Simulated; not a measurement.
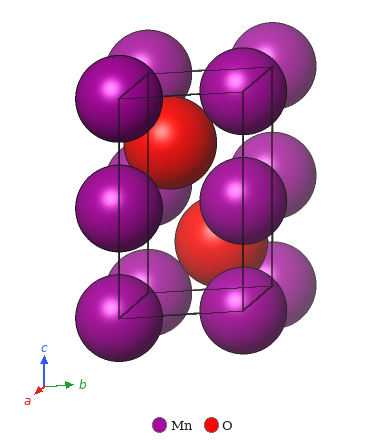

Space-filling representation of a periodic structure, projected slightly off an axis. Thin lines show the conventional unit cell, with boundary atoms drawn in all their periodic places.

MnO, nickel arsenide (NiAs) type, space group P6_3/mmc (No. 194), a = 3.078 Å, b = 3.078 Å, c = 5.300 Å, α = 90.00°, β = 90.00°, γ = 120.00°. The cell started as a structure type filled with these elements by a generator (whether the compound takes this form wasn't checked). Earlier steps of the study, as a rule a relaxation of our own, may have changed the cell and positions, so they can lie some per cent off the listed ones. The program was used for an electronic-structure calculation on it.

This one geometry was computed with an electronic-structure code (DFT, plane waves, PAW) at five levels of theory: HSE06, PBEsol, PBE with spin-orbit coupling, r2SCAN and LDA.

**Which level gives the highest pressure at this volume, and what does that say about its equilibrium volume?**

Highest: HSE06 (0.8 GPa), which points to the largest equilibrium volume. Lowest, with the smallest volume: LDA (-15.0 GPa). Levels within 0.5 GPa of each other can't be told apart.

**How does the band gap change with the level of theory?**

LDA: a gap of 0.47 eV on the k-mesh; PBEsol: a gap of 0.77 eV on the k-mesh; PBE with spin-orbit coupling: a gap of 0.88 eV on the k-mesh; r2SCAN: a gap of 1.80 eV on the k-mesh; HSE06: a gap of 3.05 eV on the k-mesh.

**Collect the results in a table.**

| level | cutoff (eV) | k-mesh of the run's cell | gap (eV) | pressure (GPa) | absolute moment (μB/atom) |
| --- | --- | --- | --- | --- | --- |
| HSE06 | 420 | 6×6×4 | 3.05 | 0.8 | 2.33 |
| PBEsol | 420 | 12×12×8 | 0.77 | -7.4 | 2.18 |
| PBE with spin-orbit coupling | 420 | 12×12×8 | 0.88 | -0.1 | 2.19 |
| r2SCAN | 500 | 12×12×8 | 1.80 | -1.4 | 2.29 |
| LDA | 420 | 12×12×8 | 0.47 | -15.0 | 2.14 |

Gaps are taken on the k-mesh, the band path or extra points of each run.

Wall times with 4 atoms in the input: LDA single point, 13 s; PBEsol single point, 14 s; r2SCAN single point, 40 s; HSE06 single point, 68 s; PBE single point with spin-orbit coupling, 78 s. They ran on 2 threads of Arm Neoverse V2. Launch command: `dft run input.yaml --threads 2 --pin off --max-ram 2662MiB --backend cpu --events-out ev --progress --plain --runs-dir out`. The times give a sense of scale, and aren't a controlled comparison. The hosts were shared with other jobs. The program was a development build.
